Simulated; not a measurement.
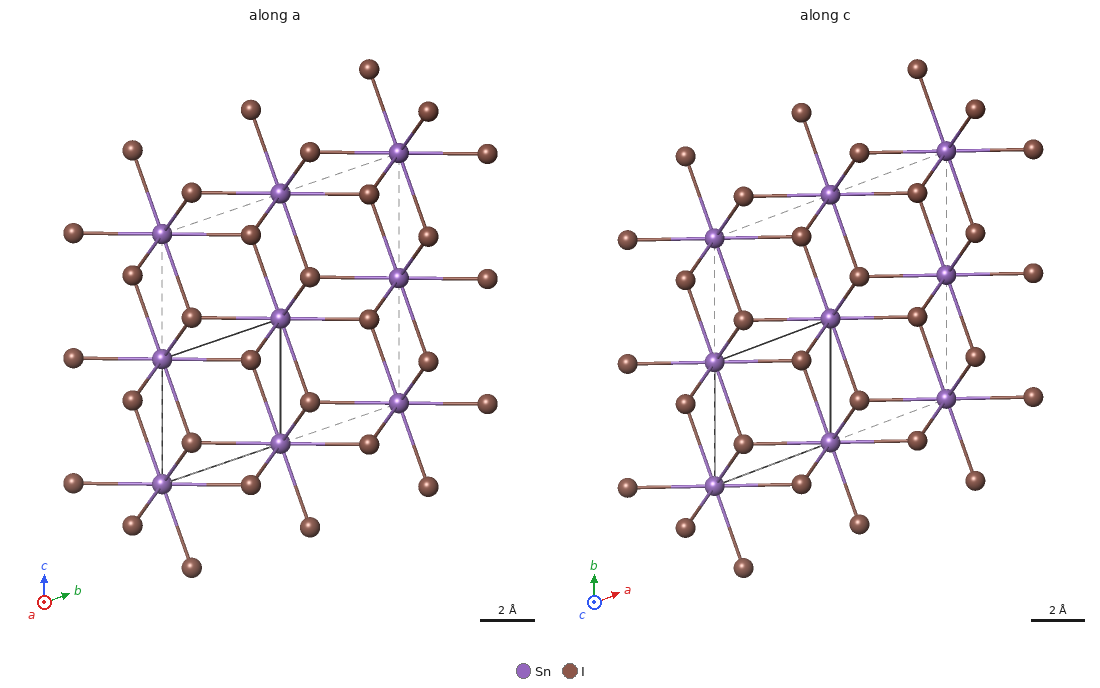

Figure: ball-and-stick view along the a axis and along the c axis. Shown are 2×2×2 repeats of the simulation cell, one of them outlined in solid lines. Some atoms of the next cells are drawn as well.

This input was run:
```yaml
crystal:
  lattice:
    - [0.0, 3.8318085078, 3.9144023984]
    - [3.8318085078, 0.0, 3.9144023984]
    - [3.8318085078, 3.8318085078, 0.0]
  atoms:
    - { symbol: Sn, position: [0.0, 0.0, 0.0] }
    - { symbol: I, position: [0.25, 0.25, 0.25] }
    - { symbol: I, position: [0.75, 0.75, 0.75] }
kpoints:
  mp_grid: { grid: [6, 6, 6] }
  band_path:
    path:
      - [0.0, 0.0, 0.0]
      - [0.5, 0.0, 0.5]
      - [0.625, 0.25, 0.625]
      - [0.375, 0.375, 0.75]
      - [0.5, 0.5, 0.5]
      - [0.5, 0.25, 0.75]
      - [0.25, 0.0, 0.25]
    npoints: 1
hamiltonian:
  xc: r2scan
scf:
  occupations: { method: fixed }
  n_extra_bands: 4
output:
  forces: true
  stress: true
  eigenvalues: true
```

Theory: DFT, r2SCAN, plane waves, PAW. Numerical settings: a kinetic-energy cutoff of 500 eV, Brillouin-zone sampling on a 6×6×6 mesh, no spin polarisation.

**How large a gap does the method give, if there is one?**

A semiconductor at this level, with a gap of 1.66 eV, indirect; the smallest direct gap is 2.11 eV.

**Would the cell expand or shrink if it could?**

The computed pressure is 1.3 GPa (compressed: it would expand).

The initial geometry was a structure type filled with these elements by a generator (whether the compound takes this form wasn't checked). The cell was then strained or its atoms displaced on purpose. It was run through an electronic-structure code as a DFT input.

Timing: the r2SCAN single point behind this (3 atoms in its input) needed 4.5 s of wall time on 4 threads (processor not recorded). The program was a development build.
